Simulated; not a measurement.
## Two runs on Ge

System: Ge (Pm-3m, 1 atom in the cell).
Method of run A: DFT, BLYP, plane waves (420 eV) with PAW, scalar-relativistic, no spin polarisation.

Text and figures count atoms from 1; the logs count them from 0 in places.

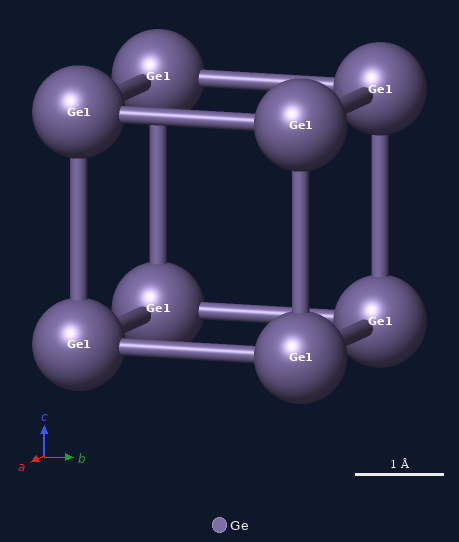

Figure 1. The structure as given in the input (ball-and-stick view of the cell of the calculation, seen slightly off an axis; atoms are numbered from 1 in the order of the input).

Input, run A:
```yaml
crystal:
  lattice:
    - [2.6807429755, 0.0, 0.0]
    - [0.0, 2.6807429755, 0.0]
    - [0.0, 0.0, 2.6807429755]
  atoms:
    - { symbol: Ge, position: [0.0, 0.0, 0.0] }
hamiltonian:
  xc: blyp
  pseudopotentials:
    kind: paw
    paw:
      Ge: "pseudopotentials/Ge.paw"
basis:
  ecutwfc: 420
  fft_grid_basis: typed
kpoints:
  mp_grid: { grid: [18, 18, 18], shift: [0, 0, 0] }
magnetization:
  spin_polarized: false
scf:
  occupations: { method: fermi_dirac, width: 0.1 }
output:
  stress: true
  write_density: true
  write_potential: true
  elf: true
  volumetric_format: npy
```

Hardware: 2 threads of an Arm (aarch64) CPU, shared host.

Output, shortened to warnings, some set-up lines, iterations and results (run A):
```
Basis set: ecut = 420 eV, 389 PW (Γ), exchange–correlation on 36×36×36 points (8 copies of the dense FFT grid, shifted against one another)
Symmetry: 48 space group operations
k-points: 220 of 5832
Initial density: superposition of atomic densities (neutral atoms: chi_scale 0, normalization atom), corrected by the library's trained network
[...]
SCF iter   1: F=—  HF=-4304.817983 eV  |F-HF|=—  |Δ(HF+E_count)|=         —  Δρ=8.16e-3  dr2=1.10e-2  ethr=1.77e-3  ⟨swp⟩=5.2  Hψ=14272  notcnv=0
SCF iter   2: F=—  HF=-4304.815539 eV  |F-HF|=—  |Δ(HF+E_count)|=   2.44e-3  Δρ=5.27e-3  dr2=5.20e-3  ethr=7.87e-5  ⟨swp⟩=1.0  Hψ=4180  notcnv=0
SCF iter   3: F=—  HF=-4304.813812 eV  |F-HF|=—  |Δ(HF+E_count)|=   1.73e-3  Δρ=9.05e-4  dr2=8.43e-5  ethr=3.71e-5  ⟨swp⟩=2.2  Hψ=2816  notcnv=0
SCF iter   4: F=—  HF=-4304.813776 eV  |F-HF|=—  |Δ(HF+E_count)|=   3.63e-5  Δρ=5.03e-4  dr2=2.84e-5  ethr=6.02e-7  ⟨swp⟩=2.0  Hψ=3955  notcnv=0
SCF iter   5: F=—  HF=-4304.813741 eV  |F-HF|=—  |Δ(HF+E_count)|=   3.48e-5  Δρ=2.64e-4  dr2=7.32e-6  ethr=2.03e-7  ⟨swp⟩=2.0  Hψ=3509  notcnv=0
SCF iter   6: F=—  HF=-4304.813731 eV  |F-HF|=—  |Δ(HF+E_count)|=   9.94e-6  Δρ=4.83e-5  dr2=2.22e-7  ethr=5.23e-8  ⟨swp⟩=2.0  Hψ=3940  notcnv=0
SCF iter   7: F=-4304.813730 eV  HF=-4304.813730 eV  |F-HF|=5.08e-9  |Δ(HF+E_count)|=   3.03e-7  Δρ=4.22e-6  dr2=1.70e-9  ethr=7.14e-10  ⟨swp⟩=8.1  Hψ=15445  notcnv=0
SCF 1 converged in 7 iterations: F = -4304.813730 eV  dr2 = 1.70e-9
SCF converged after 7 iterations
Free energy (F): -4304.813730 eV
Harris-Foulkes:  -4304.813730 eV  (|F-HF|=5.08e-9)
Internal energy: -4304.799283 eV  (E = F + TS)
E sigma→0 (E₀):  -4304.806507 eV
Entropy (-TS):   -0.014447 eV (-14.447 meV/atom)
Fermi energy:    10.903826 eV
--- Per-component energies (eV) ---
  E_band       = -114.163854
  E_kinetic    = 111.938673
  E_local      = -2195.988350  (includes V_loc(G=0)·N_el)
  E_nonlocal   = 412.186274
  E_hartree    = 964.463345
  E_xc         = -74.738133
  E_vxc        = -63.140895  (∫ρ·V_xc dr)
  E_paw        = -2029.195244  (= ΣΔE_a)
  E_vpaw       = -308.089030  (= ΣTr[D̂ρ^β])
  E_aug_tail   = 0.000325  (compensation charges beyond the density's cutoff)
  E_ewald      = -1493.576842
  E_core_change = 0.110668  (= ΣΔE_core)
  E_smearing   = -0.014447  (= −TS)
  E_closure    = -0.000000  (closes the sum)
  Σ components = -4304.813730   (vs F -4304.813730, Δ=0.00e0)
--- Stress (GPa, compression-positive) ---
        8.223040       0.000000       0.000000
        0.000000       8.223040      -0.000000
        0.000000       0.000000       8.223040
  P = ⅓ Tr σ = 8.2230 GPa (82.230 kbar)
```

For run B the input was changed thus:
```diff
-    - [2.6807429755, 0.0, 0.0]
-    - [0.0, 2.6807429755, 0.0]
-    - [0.0, 0.0, 2.6807429755]
+    - [2.7596332159, 0.0, 0.0]
+    - [0.0, 2.7596332159, 0.0]
+    - [0.0, 0.0, 2.7596332159]
```

Predict how the results change.

With the same functional and potentials, run B lies 53.0 meV per atom lower. The pressure goes from 8.22 to 1.96 GPa. The volume per atom goes from 19.26 to 21.02 Å³. The SCF takes 6 iterations against 7. The plane waves at Γ go from 389 to 437.

Output, shortened to warnings, some set-up lines, iterations and results (run B):
```
Basis set: ecut = 420 eV, 437 PW (Γ), exchange–correlation on 40×40×40 points (8 copies of the dense FFT grid, shifted against one another)
Symmetry: 48 space group operations
k-points: 220 of 5832
Initial density: superposition of atomic densities (neutral atoms: chi_scale 0, normalization atom), corrected by the library's trained network
[...]
SCF iter   1: F=—  HF=-4304.871276 eV  |F-HF|=—  |Δ(HF+E_count)|=         —  Δρ=7.79e-3  dr2=1.19e-2  ethr=1.77e-3  ⟨swp⟩=5.2  Hψ=14124  notcnv=0
SCF iter   2: F=—  HF=-4304.868619 eV  |F-HF|=—  |Δ(HF+E_count)|=   2.66e-3  Δρ=5.07e-3  dr2=5.57e-3  ethr=8.47e-5  ⟨swp⟩=1.0  Hψ=4180  notcnv=0
SCF iter   3: F=—  HF=-4304.866835 eV  |F-HF|=—  |Δ(HF+E_count)|=   1.78e-3  Δρ=1.17e-3  dr2=1.80e-4  ethr=3.98e-5  ⟨swp⟩=2.4  Hψ=3992  notcnv=0
SCF iter   4: F=—  HF=-4304.866692 eV  |F-HF|=—  |Δ(HF+E_count)|=   1.43e-4  Δρ=2.16e-4  dr2=5.59e-6  ethr=1.29e-6  ⟨swp⟩=2.0  Hψ=3951  notcnv=0
SCF iter   5: F=—  HF=-4304.866720 eV  |F-HF|=—  |Δ(HF+E_count)|=   2.88e-5  Δρ=1.22e-4  dr2=1.83e-6  ethr=3.99e-8  ⟨swp⟩=2.5  Hψ=3510  notcnv=0
SCF iter   6: F=-4304.866718 eV  HF=-4304.866718 eV  |F-HF|=9.17e-9  |Δ(HF+E_count)|=   2.24e-6  Δρ=8.10e-6  dr2=7.28e-9  ethr=7.14e-10  ⟨swp⟩=5.4  Hψ=13852  notcnv=0
SCF 1 converged in 6 iterations: F = -4304.866718 eV  dr2 = 7.28e-9
SCF converged after 6 iterations
Free energy (F): -4304.866718 eV
Harris-Foulkes:  -4304.866718 eV  (|F-HF|=9.17e-9)
Internal energy: -4304.850259 eV  (E = F + TS)
E sigma→0 (E₀):  -4304.858489 eV
Entropy (-TS):   -0.016459 eV (-16.459 meV/atom)
Fermi energy:    9.657994 eV
--- Per-component energies (eV) ---
  E_band       = -130.244017
  E_kinetic    = 110.772916
  E_local      = -2264.024330  (includes V_loc(G=0)·N_el)
  E_nonlocal   = 411.570448
  E_hartree    = 990.588484
  E_xc         = -74.227989
  E_vxc        = -62.420848  (∫ρ·V_xc dr)
  E_paw        = -2028.761116  (= ΣΔE_a)
  E_vpaw       = -307.323197  (= ΣTr[D̂ρ^β])
  E_aug_tail   = 0.000292  (compensation charges beyond the density's cutoff)
  E_ewald      = -1450.879633
  E_core_change = 0.110668  (= ΣΔE_core)
  E_smearing   = -0.016459  (= −TS)
  E_closure    = 0.000000  (closes the sum)
  Σ components = -4304.866718   (vs F -4304.866718, Δ=0.00e0)
--- Stress (GPa, compression-positive) ---
        1.959762      -0.000000       0.000000
       -0.000000       1.959762       0.000000
        0.000000       0.000000       1.959762
  P = ⅓ Tr σ = 1.9598 GPa (19.598 kbar)
```

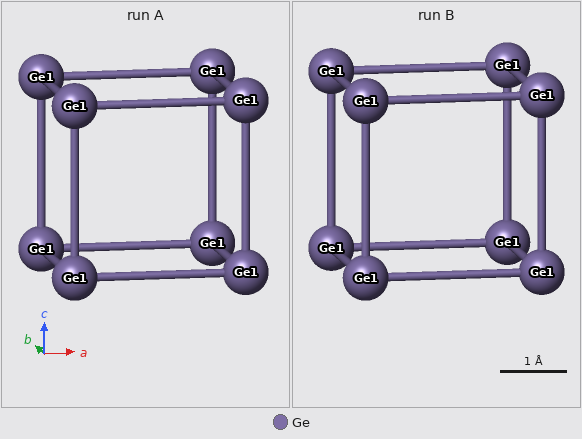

Figure 2. The two input geometries at one scale (ball-and-stick view of the cell of the calculation, seen slightly off an axis). The atoms keep their places relative to the cell (all moves are under 0.005 Å). The drawn cell changes as follows: a = b = c 2.681 → 2.760 Å (+2.9 %); the volume changes by +9.1 %. Among the contacts that change: Ge1–Ge1 2.681 → 2.760 Å.

The two runs side by side:

```tsv
quantity	run A	run B
outcome	converged	converged
free energy per atom (eV)	−4304.8137	−4304.8667
energy per atom, smearing taken to zero (eV)	−4304.8065	−4304.8585
pressure (GPa)	8.22	1.96
volume per atom (Å³)	19.26	21.02
SCF iterations	7	6
irreducible k-points	220	220
plane waves at Γ	389	437
wall time (shared host)	2.5 s	2.4 s
```

For run A: The cell is under a pressure of 8.2 GPa at this level, so it is not at its volume of zero pressure.
